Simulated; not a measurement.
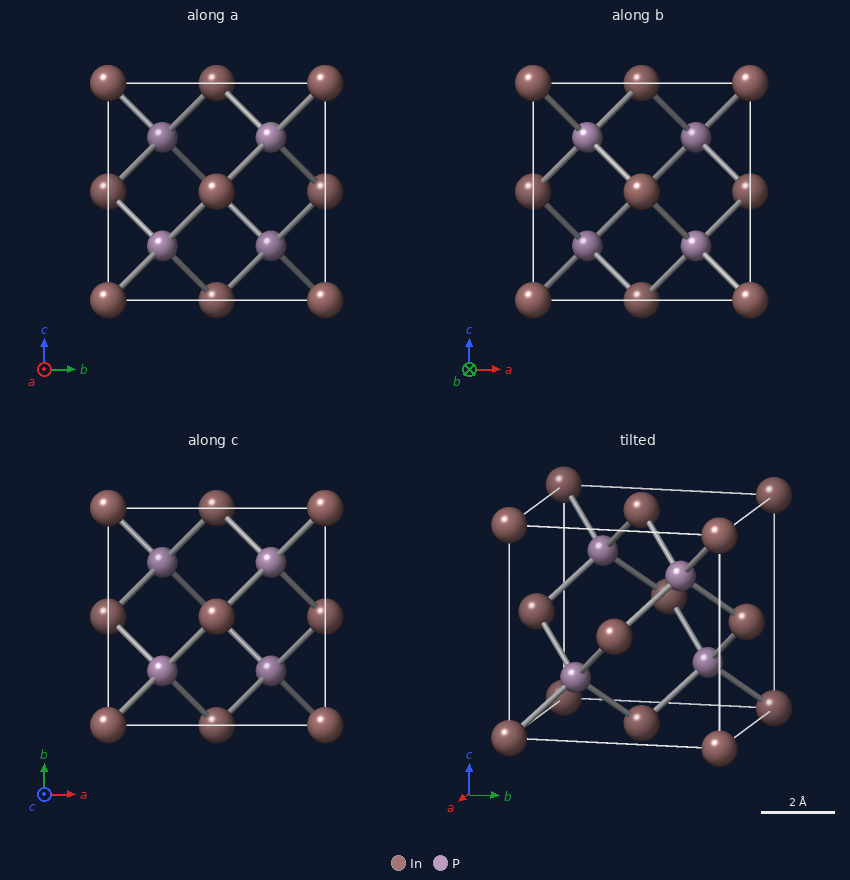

This ball-and-stick model is shown along the a axis, along the b axis, along the c axis and slightly off an axis. The lines enclose the conventional unit cell; boundary atoms appear with their images.

Lattice parameters: a = 5.9598 Å, b = 5.9598 Å, c = 5.9598 Å, α = 90.000°, β = 90.000°, γ = 90.000°.

Write the structure as a CIF in P1 with every atom of the cell.

Answer.
```cif
data_structure
_symmetry_space_group_name_H-M 'P 1'
_symmetry_Int_Tables_number 1
_cell_length_a 5.9598
_cell_length_b 5.9598
_cell_length_c 5.9598
_cell_angle_alpha 90.000
_cell_angle_beta 90.000
_cell_angle_gamma 90.000
_cell_volume 211.68
loop_
_atom_site_label
_atom_site_type_symbol
_atom_site_fract_x
_atom_site_fract_y
_atom_site_fract_z
_atom_site_occupancy
In1 In 0.0000 0.0000 0.0000 1
P1 P 0.2500 0.2500 0.7500 1
In2 In 0.0000 0.5000 0.5000 1
P2 P 0.2500 0.7500 0.2500 1
In3 In 0.5000 0.0000 0.5000 1
P3 P 0.7500 0.2500 0.2500 1
In4 In 0.5000 0.5000 0.0000 1
P4 P 0.7500 0.7500 0.7500 1
```

Origin of the cell: a structure type filled with these elements by a generator (whether the compound takes this form wasn't checked). The picture shows the end point of a geometry optimisation with DFT, PBE, PAW with the program's default frozen-core files, scalar-relativistic.

Run time: the run behind this (2 atoms in its input) took 16 s on one thread of Arm Neoverse V1, with a peak memory of 0.36 GiB. Command: `dft run input.yaml --threads 1 --pin off --max-ram 2048MiB --backend cpu --events-out ev --progress --plain --runs-dir out`. The host was shared, so the time is rough. The program was a development build.
